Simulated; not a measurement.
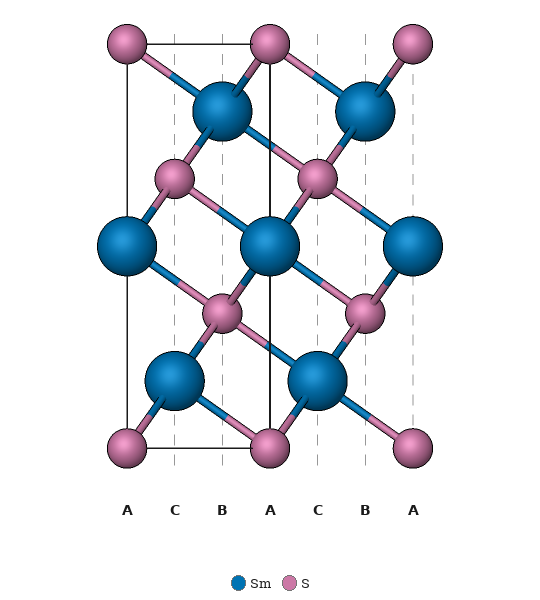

The picture looks along a close-packed row of the hexagonal mesh; [111] points upwards. The dashed lines mark the three columns A (0, 0), B (1/3, 2/3) and C (2/3, 1/3). The box is the hexagonal cell of the face-centred cubic lattice. The sequence starts with the first layer at or above the cell's origin.

SmS. Coordinates: coordinates from a relaxation with DFT PBEsol, scalar-relativistic, plane waves, PAW; the starting structure was generated, so it need not be a known form of this composition.

**Give the sequence of layers in one repeat, with element and column.**

S(A) – Sm(C) – S(B) – Sm(A) – S(C) – Sm(B) (six layers in 9.87 Å).

**How are the S layers alone stacked?**

S layers alone: ABC, the cubic close-packed type.

**Which positions between or in the S layers do the other atoms fill?**

Sm: three octahedral sites (per hexagonal cell).

Heights of the layers:

```json
{"layer": "1", "atoms (column)": "S(A)", "height (Å)": "0.00", "to next (Å)": "1.64"}
{"layer": "2", "atoms (column)": "Sm(C)", "height (Å)": "1.64", "to next (Å)": "1.64"}
{"layer": "3", "atoms (column)": "S(B)", "height (Å)": "3.29", "to next (Å)": "1.64"}
{"layer": "4", "atoms (column)": "Sm(A)", "height (Å)": "4.93", "to next (Å)": "1.64"}
{"layer": "5", "atoms (column)": "S(C)", "height (Å)": "6.58", "to next (Å)": "1.64"}
{"layer": "6", "atoms (column)": "Sm(B)", "height (Å)": "8.22", "to next (Å)": "1.64"}
```

Run time: the PBEsol cell relaxation behind this (2 atoms in its input) needed 3.8 min of wall time on 4 threads of Arm Neoverse N1, with a peak memory of 0.67 GiB. Command: `dft run input.yaml --threads 4 --pin off --max-ram 4096MiB --backend cpu --events-out ev --progress --plain --runs-dir out`. The host was shared, so the time is rough. The program was a development build.
